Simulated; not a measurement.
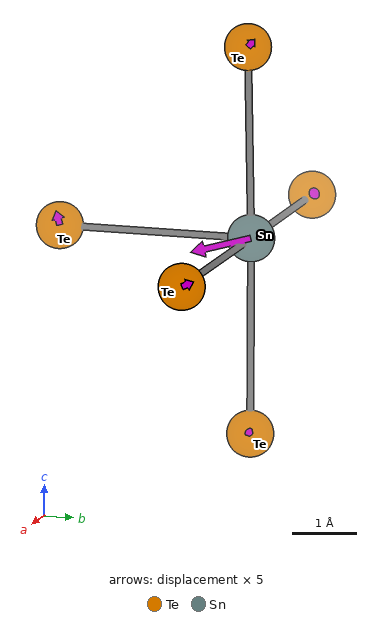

A relaxation of a defect cell of composition Te$_{31}$Sn$_{31}$. The starting structure is drawn; purple arrows show the displacements, 5 times their true length.

The picture is a ball-and-stick view of the atoms within 4.2 Å of the atom that moves most (axes of the cell of the calculation (origin shifted)), seen slightly off an axis.

All numbers below come from an electronic-structure code, DFT, PBEsol, PAW, plane waves. Set-up: plane-wave cutoff 420 eV; k-point mesh 1 × 1 × 1; mesh shifted by (0.25, 0.25, 0.25); collinear spin; atoms relaxed in a fixed cell; force threshold 0.03 eV/Å; at most 80 steps.

Question: Atoms of which element are displaced furthest, and by how much?

Answer: Tin: up to 0.20 Å, against 0.08 Å for tellurium.

Question: What did the optimiser do to the structure, and how much energy did it gain?

Answer: After 4 geometry steps the energy has fallen by 0.384 eV per cell of the calculation. Largest force component: 0.56 eV/Å at the start, 0.023 eV/Å at the end. The atom that moves furthest is a Sn atom (0.20 Å roughly along [2 −3 −1]). Largest moves by element: Sn 0.20 Å, Te 0.08 Å. The lattice vectors keep their values. Some distances before and after: Sn–Te 3.173 → 3.019 Å, Sn–Te 3.041 → 3.174 Å, Sn–Te 3.174 → 3.076 Å, Sn–Te 3.112 → 3.183 Å. Bond angles that change, for instance: Te–Sn–Te 88.6° → 94.4°, Te–Sn–Te 178.0° → 174.5°, Te–Sn–Te 88.8° → 91.6°. The program noted that the starting moments weren't kept.

The PBEsol relaxation behind this (62 atoms in its input) took 7.8 s on one NVIDIA GB200 GPU, with 8 threads of Arm Neoverse V2. The command was `dft run in.yaml --threads 8 --pin off --max-ram 118750MiB --runs-dir r --events-out ev --progress --plain --backend cuda --devices 0, --max-vram 170GiB`. The host was shared, so the time is rough. The program was a development build.
